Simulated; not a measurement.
## Band-structure calculation, with input and output: CaSe

The run: band-structure calculation of CaSe (P6₃/mmc, 4 atoms in the cell). Method and program: DFT, PBE, plane waves, PAW, no spin polarisation.

The structure was built on a prototype by a generator. The geometry comes from this level: r2SCAN (a point of a series of strains). It belongs to a series of runs on one base structure; here: epitaxial_xy strain -2.5%.

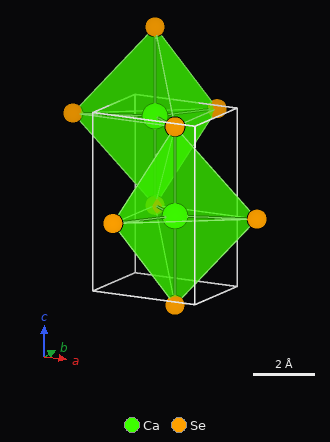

Figure 1. The input geometry (polyhedral view of the cell of the calculation, seen slightly off an axis; polyhedra are completed across the faces of the cell).

## Input file
```yaml
crystal:
  lattice:
    - [4.8804567548, 0.0, 0.0]
    - [-2.4402283774, 4.2265995317, 0.0]
    - [0.0, 0.0, 5.9217821073]
  atoms:
    - { symbol: Ca, position: [0.3333333333, 0.6666666667, -0.0625] }
    - { symbol: Ca, position: [0.6666666667, 0.3333333333, 0.4375] }
    - { symbol: Se, position: [0.3333333333, 0.6666666667, 0.4375] }
    - { symbol: Se, position: [0.6666666667, 0.3333333333, 0.9375] }
kpoints:
  mp_grid: { grid: [6, 6, 4] }
  band_path:
    path:
      - [0.0, 0.0, 0.0]
      - [0.5, 0.0, 0.0]
      - [0.3333333333, 0.3333333333, 0.0]
      - [0.0, 0.0, 0.5]
      - [0.5, 0.0, 0.5]
      - [0.3333333333, 0.3333333333, 0.5]
    npoints: 1
hamiltonian:
  xc: pbe
scf:
  occupations: { method: fermi_dirac, width: 0.02 }
  n_extra_bands: 5
output:
  forces: true
  stress: true
  eigenvalues: true
  write_density: true
  write_potential: true
  elf: true
  volumetric_format: npy
```

Command:
```bash
dft run input.yaml --threads 2 --pin off --max-ram 2211MiB --backend cpu --events-out ev --progress --plain --runs-dir out
```

## What the program printed
```
scf.n_extra_bands = 5 over 26 filled bands (N_el = 52.0): the run solves 31 bands
Engine: dft, x86_64-unknown-linux-gnu
Pseudopotentials: kind: paw
Pseudopotential: Ca, paw, valence charge 10, recommended cutoff 420 eV (normal), Ca.paw
Pseudopotential: Se, paw, valence charge 16, recommended cutoff 420 eV (normal), Se.paw
Functional definition: PBE
  parameter kappa = 0.804
  parameter beta = 0.06672455060314922
  exchange = pbe_x(kappa = kappa, mu = beta*pi^2/3)
  correlation = pbe_c(beta = beta)
Crystal: 4 atoms, lattice volume = 122.153 Å³
Basis set: ecut = 420 eV, 2389 PW (Γ), exchange–correlation on 72×72×80 points (8 copies of the dense FFT grid, shifted against one another)
Bands: 31, of which v1, the nominal top of the filled ones, is band 26 counted from 1 (25 counted from 0)
Symmetry: 24 space group operations
Space group: P63/mmc (ITA 194), of the structure as read, at distance tolerance 5.0e-5 Å
k-points: 21 of 144
Non-local potential: Ca, projectors of the file, l = 0: 3, l = 1: 2, l = 2: 2
Non-local potential: Se, projectors of the file, l = 0: 2, l = 1: 2, l = 2: 3, l = 3: 1
PAW form: soft (Blöchl's): semilocal exchange-correlation on the pseudo side does not see the compensation charge
PAW one-centre angular grid: Ca, 110 points (default); XC on 64 Gauss nodes
PAW one-centre angular grid: Se, 590 points (default); XC on 64 Gauss nodes
Initial density: superposition of atomic densities (neutral atoms: chi_scale 0, normalization atom), corrected by the library's trained network
Initial wavefunctions: pseudopotential atomic-orbital guess
Functional: x = pbe(κ = 0.804, μ = 0.2195149727645171), c = pbe(β = 0.06672455060314922)
SCF iter   1: F=—  HF=-14579.467263 eV  |F-HF|=—  |Δ(HF+E_count)|=         —  Δρ=6.24e-4  dr2=5.70e-4  ethr=1.77e-3  ⟨swp⟩=8.0  Hψ=3248  notcnv=0
preconditioner: auto → Resta (q_TF=auto, 2.366 Å⁻¹)  ε∞=3.7  [insulator: Δε(μ)=2.355 eV  Ē_g=8.196 eV  σ=0.020 eV  W_gap=1.00  n_scr=22 (ndim 8)  ℏωp=13.4 eV  f_vac=0.160  D(μ)=0.00/eV (n_scr^D=0)  ε∞_Penn≈3.7]
SCF iter   2: F=—  HF=-14579.467706 eV  |F-HF|=—  |Δ(HF+E_count)|=   4.43e-4  Δρ=4.06e-4  dr2=3.41e-4  ethr=1.10e-6  ⟨swp⟩=2.0  Hψ=1436  notcnv=0  defer=12
SCF iter   3: F=—  HF=-14579.468036 eV  |F-HF|=—  |Δ(HF+E_count)|=   3.30e-4  Δρ=1.85e-4  dr2=6.74e-5  ethr=6.56e-7  ⟨swp⟩=2.0  Hψ=1227  notcnv=0  defer=12
SCF iter   4: F=—  HF=-14579.468166 eV  |F-HF|=—  |Δ(HF+E_count)|=   1.30e-4  Δρ=1.07e-4  dr2=2.70e-5  ethr=1.30e-7  ⟨swp⟩=2.0  Hψ=842  notcnv=0  defer=12
SCF iter   5: F=—  HF=-14579.468172 eV  |F-HF|=—  |Δ(HF+E_count)|=   6.62e-6  Δρ=4.67e-5  dr2=5.48e-6  ethr=5.20e-8  ⟨swp⟩=2.0  Hψ=753  notcnv=0  defer=12
SCF iter   6: F=—  HF=-14579.468173 eV  |F-HF|=—  |Δ(HF+E_count)|=   5.12e-7  Δρ=1.57e-5  dr2=6.23e-7  ethr=1.05e-8  ⟨swp⟩=2.0  Hψ=1176  notcnv=0  defer=12
SCF iter   7: F=-14579.468173 eV  HF=-14579.468173 eV  |F-HF|=1.56e-8  |Δ(HF+E_count)|=   4.50e-8  Δρ=2.66e-6  dr2=1.82e-8  ethr=1.92e-10  ⟨swp⟩=10.0  Hψ=4705  notcnv=0
SCF 1 converged in 7 iterations: F = -14579.468173 eV  dr2 = 1.82e-8
  greatest PAW one-centre occupation: 1.000 electrons in one spin orbital (limit 2), on the Se atom at site 3 (counted from 0), in its partial waves of l = 2
```

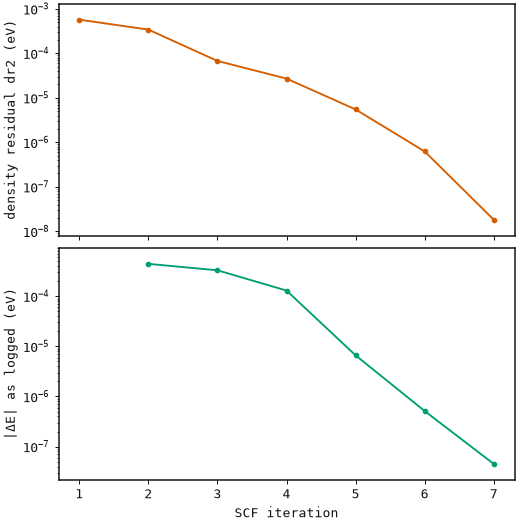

Figure 2. Convergence of the self-consistent field: density residual dr2 and size of the energy change against the SCF iteration. The residual falls at every step.

```
NSCF: frozen V_eff on 6 k-points
SCF converged after 7 iterations
Free energy (F): -14579.468173 eV
Harris-Foulkes:  -14579.468173 eV  (|F-HF|=1.56e-8)
Internal energy: -14579.468173 eV  (E = F + TS)
E sigma→0 (E₀):  -14579.468173 eV
Fermi energy:    6.535422 eV
--- Per-component energies (eV) ---
  E_band       = -1111.169028
  E_kinetic    = 798.645343
  E_local      = -7265.507628  (includes V_loc(G=0)·N_el)
  E_nonlocal   = -1066.480219
  E_hartree    = 3327.049824
  E_xc         = -486.635839
  E_vxc        = -543.622008  (∫ρ·V_xc dr)
  E_paw        = -5537.851126  (= ΣΔE_a)
  E_vpaw       = 311.702204  (= ΣTr[D̂ρ^β])
  E_aug_tail   = -0.001191  (compensation charges beyond the density's cutoff)
  E_ewald      = -4348.687335
  E_smearing   = -0.000000  (= −TS)
  E_closure    = -0.000000  (closes the sum)
  Σ components = -14579.468173   (vs F -14579.468173, Δ=0.00e0)
--- Forces (eV/Å), atoms counted from 1 ---
  atom   1  Ca     0.00000000    -0.00000000     0.00000000
  atom   2  Ca     0.00000000     0.00000000     0.00000000
  atom   3  Se    -0.00000000    -0.00000000     0.00000000
  atom   4  Se     0.00000000     0.00000000     0.00000000
  max |Σ_I F_I| component: 3.70e-17 eV/Å
--- Stress (GPa, compression-positive) ---
        3.159621      -0.000000       0.000000
       -0.000000       3.159621       0.000000
        0.000000       0.000000       0.515297
  P = ⅓ Tr σ = 2.2782 GPa (22.782 kbar)
--- Band table (eV; the first three rows and the last of 21) ---
  k-point 0: bands = ["-40.4805", "-40.4802", "-40.4743", "-40.4743", "-40.4743", "-40.4743", "-40.4738", "-40.4738", "-40.4736", "-40.4736", "-34.4332", "-34.4233", "-15.4987", "-15.4938", "-15.4938", "-15.4631", "-15.4631", "-15.4137", "-6.2994", "-5.7832", "3.0711", "3.7345", "3.7345", "4.1804", "4.1804", "5.3622", "8.0515", "8.9588", "8.9588", "9.6155", "10.4039"]
  k-point 1: bands = ["-40.4805", "-40.4803", "-40.4743", "-40.4743", "-40.4743", "-40.4743", "-40.4738", "-40.4738", "-40.4736", "-40.4736", "-34.4318", "-34.4248", "-15.4896", "-15.4892", "-15.4892", "-15.4675", "-15.4675", "-15.4295", "-6.1895", "-5.8188", "3.0434", "3.7661", "3.7661", "4.0717", "4.0717", "4.4219", "8.5283", "9.3831", "9.3831", "10.1317", "10.8301"]
  k-point 2: bands = ["-40.4804", "-40.4804", "-40.4743", "-40.4743", "-40.4743", "-40.4743", "-40.4737", "-40.4737", "-40.4737", "-40.4737", "-34.4283", "-34.4283", "-15.4783", "-15.4783", "-15.4783", "-15.4783", "-15.4629", "-15.4629", "-5.9667", "-5.9667", "3.3755", "3.3755", "3.8824", "3.8824", "3.8824", "3.8824", "9.2674", "9.2674", "10.3422", "10.3422", "10.3422"]
  k-point 20: bands = ["-40.4803", "-40.4803", "-40.4744", "-40.4744", "-40.4743", "-40.4743", "-40.4737", "-40.4737", "-40.4737", "-40.4737", "-34.4275", "-34.4275", "-15.5402", "-15.5402", "-15.4898", "-15.4898", "-15.4287", "-15.4287", "-5.7645", "-5.7645", "2.6802", "2.6802", "3.7451", "3.7451", "4.4439", "4.4439", "8.7177", "8.7177", "10.1253", "10.1253", "10.7058"]
```

## File rho_z.tsv
```
# z_ang	rho[e/angstrom^3]
# format = dft-planar-average/11
# lattice	4.880456755	0.000000000	0.000000000
# lattice	-2.440228377	4.226599532	0.000000000
# lattice	0.000000000	0.000000000	5.921782107
# sites	4
# site	20	0.000000000	2.817733021	-0.370111382
# site	20	2.440228377	1.408866511	2.590779672
# site	34	0.000000000	2.817733021	2.590779672
# site	34	2.440228377	1.408866511	5.551670726
0.000000	6.902967e-1
0.148045	4.283032e-1
0.296089	2.662025e-1
0.444134	1.729977e-1
0.592178	1.195403e-1
0.740223	8.795157e-2
0.888267	7.050782e-2
1.036312	6.268951e-2
1.184356	6.268951e-2
1.332401	7.050782e-2
1.480446	8.795157e-2
1.628490	1.195403e-1
1.776535	1.729977e-1
1.924579	2.662025e-1
2.072624	4.283032e-1
2.220668	6.902967e-1
2.368713	1.038286e0
2.516757	1.320182e0
2.664802	1.320182e0
2.812847	1.038286e0
2.960891	6.902967e-1
3.108936	4.283032e-1
3.256980	2.662025e-1
3.405025	1.729977e-1
3.553069	1.195403e-1
3.701114	8.795157e-2
3.849158	7.050782e-2
3.997203	6.268951e-2
4.145247	6.268951e-2
4.293292	7.050782e-2
4.441337	8.795157e-2
4.589381	1.195403e-1
4.737426	1.729977e-1
4.885470	2.662025e-1
5.033515	4.283032e-1
5.181559	6.902967e-1
5.329604	1.038286e0
5.477648	1.320182e0
5.625693	1.320182e0
5.773738	1.038286e0
```

## File v_z.tsv
```
# z_ang	v_es[eV]	v_tot[eV]
# format = dft-planar-average/11
# xc	pbe
# density_cutoff_ev	1680
# datasets	Ca=:simpson_from_first_knot:soft	Se=:simpson_from_first_knot:soft
# lattice	4.880456755	0.000000000	0.000000000
# lattice	-2.440228377	4.226599532	0.000000000
# lattice	0.000000000	0.000000000	5.921782107
# sites	4
# site	20	0.000000000	2.817733021	-0.370111382
# site	20	2.440228377	1.408866511	2.590779672
# site	34	0.000000000	2.817733021	2.590779672
# site	34	2.440228377	1.408866511	5.551670726
0.000000	3.594596e-1	-9.693450e0
0.148045	1.815988e0	-7.466677e0
0.296089	3.541363e0	-4.902789e0
0.444134	5.357288e0	-2.257546e0
0.592178	6.883318e0	2.929819e-3
0.740223	7.839578e0	1.472356e0
0.888267	8.373659e0	2.212826e0
1.036312	8.625464e0	2.634224e0
1.184356	8.625464e0	2.634224e0
1.332401	8.373659e0	2.212826e0
1.480446	7.839578e0	1.472356e0
1.628490	6.883318e0	2.929819e-3
1.776535	5.357288e0	-2.257546e0
1.924579	3.541363e0	-4.902789e0
2.072624	1.815988e0	-7.466677e0
2.220668	3.594596e-1	-9.693450e0
2.368713	-7.131004e-1	-1.136008e1
2.516757	-1.284450e0	-1.225362e1
2.664802	-1.284450e0	-1.225362e1
2.812847	-7.131004e-1	-1.136008e1
2.960891	3.594596e-1	-9.693450e0
3.108936	1.815988e0	-7.466677e0
3.256980	3.541363e0	-4.902789e0
3.405025	5.357288e0	-2.257546e0
3.553069	6.883318e0	2.929819e-3
3.701114	7.839578e0	1.472356e0
3.849158	8.373659e0	2.212826e0
3.997203	8.625464e0	2.634224e0
4.145247	8.625464e0	2.634224e0
4.293292	8.373659e0	2.212826e0
4.441337	7.839578e0	1.472356e0
4.589381	6.883318e0	2.929819e-3
4.737426	5.357288e0	-2.257546e0
4.885470	3.541363e0	-4.902789e0
5.033515	1.815988e0	-7.466677e0
5.181559	3.594596e-1	-9.693450e0
5.329604	-7.131004e-1	-1.136008e1
5.477648	-1.284450e0	-1.225362e1
5.625693	-1.284450e0	-1.225362e1
5.773738	-7.131004e-1	-1.136008e1
```

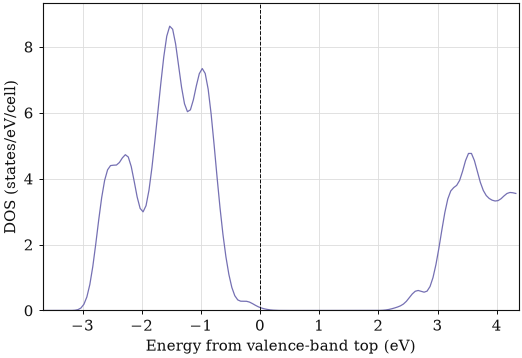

Figure 3. Density of states (the curve is built from the levels of the k mesh with Gaussians 0.3 eV wide, which also blur the band edges), with energies from the valence-band top. There is a gap of 2.36 eV on the k-point mesh. Small ripples come from the finite k-point mesh.

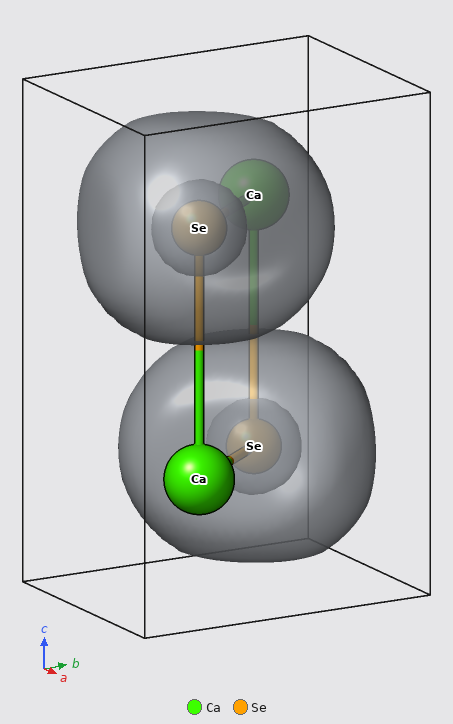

Figure 4. Isosurface of the electron localisation function at 0.65 (grey), seen slightly off an axis. Core shells and regions of very low density are left out. Sticks mark near contacts. The outline is the cell set on symmetry axes. Values along some short contacts: Ca–Se (2.82 Å): the ELF is about 0.40 at the midpoint (a closed-shell, largely ionic contact). Ca–Se (2.96 Å): the ELF is about 0.35 at the midpoint (two separate closed shells). In a PAW calculation such maps are meaningful between the atoms, not at the nuclei.

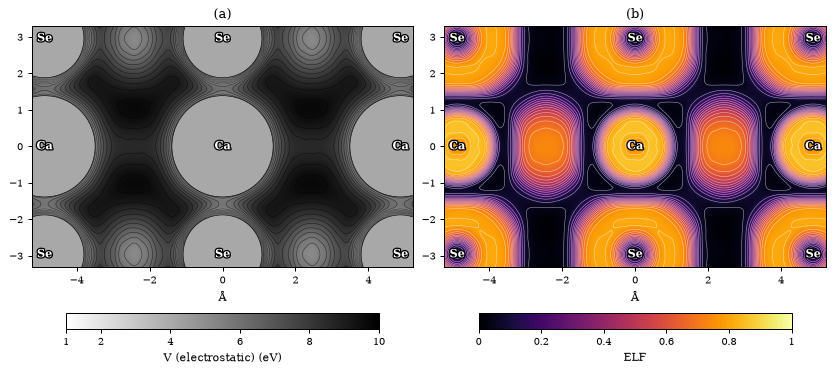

Figure 5. (a) electrostatic potential energy of an electron; (b) electron localisation function on the (010) plane of the conventional cell. Grey discs, where drawn, cover atomic cores. Atoms in the plane: Ca and Se. The strong features right at Ca lie inside the PAW spheres (semicore, d or f shells) and say nothing about bonding. Outside the cores the potential energy rises away from the atoms and is highest about 1.8 Å from the nearest atoms; outside the discs it spans about 8 eV, and its zero is arbitrary.

## Results in brief

```tsv
quantity	value
outcome	converged
space group (tolerance 0.01 Å)	P6₃/mmc (194)
electrons treated	52
free energy	−14579.4682 eV
Fermi energy	6.535 eV
gap on the k-point mesh	2.36 eV
pressure	2.28 GPa
largest force (length of the vector)	under 0.001 eV/Å
hardware	2 threads of an x86-64 CPU, shared host
wall time	7.3 s (CPU time 13 s)
peak memory	0.43 GiB
```
